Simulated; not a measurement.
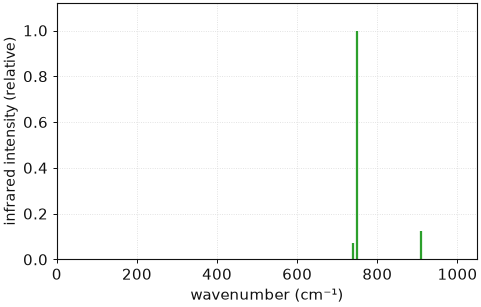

Computed with an electronic-structure code: perturbation theory at the zone centre of a relaxed insulator, optical modes (intensities summed over a level), dielectric tensors and Born charges, a negative frequency is imaginary, spin-unpolarised plane waves. Level: PBEsol.

periodic directions 3; potentials PAW; wave cutoff 420 eV; k mesh 9×9×4.

Starting cell:
```
CELL_PARAMETERS angstrom
2.42186 0.00000 0.00000
-1.21093 2.09739 0.00000
0.00000 0.00000 7.53865
ATOMIC_POSITIONS crystal
B 0.33333 0.66667 0.16806
B 0.66667 0.33333 0.83194
O 0.00000 0.00000 0.00000
O 0.33333 0.66667 0.75197
O 0.66667 0.33333 0.24803
```

Figure. Infrared spectrum of the zone-centre phonons for B₂O₃, space group P-3m1 (No. 164) (cell built by us, not taken from a database). The spectrum is scaled to its strongest line. These are zero-field (TO) frequencies; inactive modes don't show. Modes with imaginary frequency are left out of the spectrum.

Two modes are imaginary, the softest at 507.3i cm⁻¹, so the structure is dynamically unstable. The strongest infrared line is at 748.7 cm⁻¹, followed by 909.6 (12 % of it) and 738.5 (7 % of it).

Keep in mind: empty bands loosely converged; reference bands not vouched for.

Cost: the PBEsol phonon run behind this needed 16 s of wall time on one NVIDIA H100 GPU, with 2 threads of AMD EPYC 7R13 (Zen 3). The host was shared, and the program was a development build.
